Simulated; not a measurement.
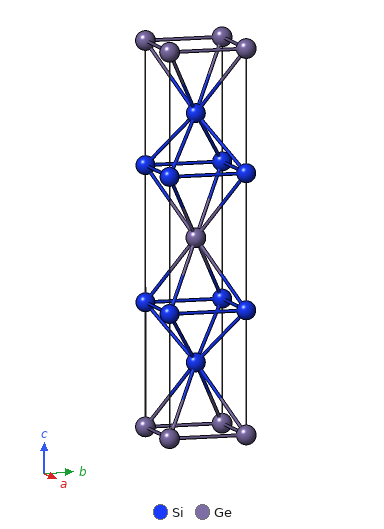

A ball-and-stick picture of a crystal structure, seen slightly off an axis. Thin lines show the conventional unit cell, with boundary atoms drawn in all their periodic places. Cell: a = 2.73 Å, b = 2.73 Å, c = 13.28 Å, α = 90.00°, β = 90.00°, γ = 90.00°.

The initial geometry was a structure type filled with these elements by a generator (whether the compound takes this form wasn't checked). Earlier steps of the study may have refined or changed the cell and positions. A calculation with the program used it as input.

Q: Describe the arrangement of the atoms.

A: Chemical formula Si₂Ge. The space group is I4/mmm (No. 139); the lattice is body-centred tetragonal. Cell content 4 Si, 2 Ge; Z = 2. Each Si is bonded to eight Si and four Ge (about 2.7 Å to Si, 3.0 Å to Ge). The coordination shell of Ge holds eight Si and four Ge (about 3.0 Å to Si, 2.7 Å to Ge). The bonds build a three-dimensional framework.

Electronic-structure method: DFT PBE, scalar-relativistic, plane waves, PAW. Parameters: a kinetic-energy cutoff of 420 eV, k-points about 0.15 Å⁻¹ apart, Gaussian smearing of 0.1 eV, no spin polarisation.

Q: Predict the gap.

A: No gap: in this calculation bands cross the Fermi level.

Q: How are the electrons shared out in a Bader analysis?

A: Si -0.03 e; Ge +0.07 e.

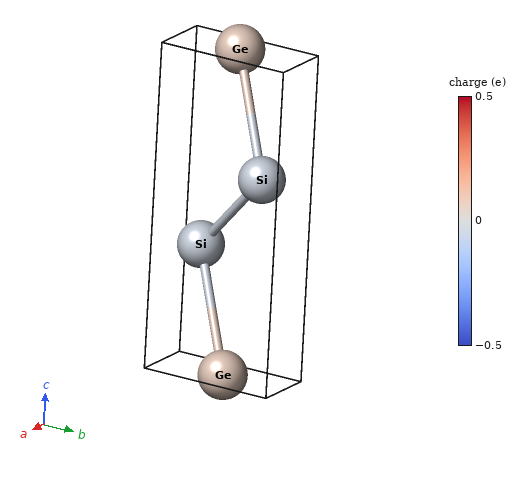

The atoms coloured by those charges. The run's cell of 3 atoms is drawn in a reduced setting, so axes and origin can differ from the first picture.

Q: Is the structure in equilibrium?

A: Yes. All forces vanish to within 0.01 eV/Å. The pressure is 0.0 GPa, close to zero.

The PBE single point behind this (3 atoms in its input) needed 50 s on one thread of Intel Xeon 6975P-C (Granite Rapids), with a peak memory of 1.1 GiB. Launch command: `dft run input.yaml --threads 1 --pin off --max-ram 2560MiB --backend cpu --events-out ev --progress --plain --runs-dir out`. The host was shared with other jobs. The program was a development build.
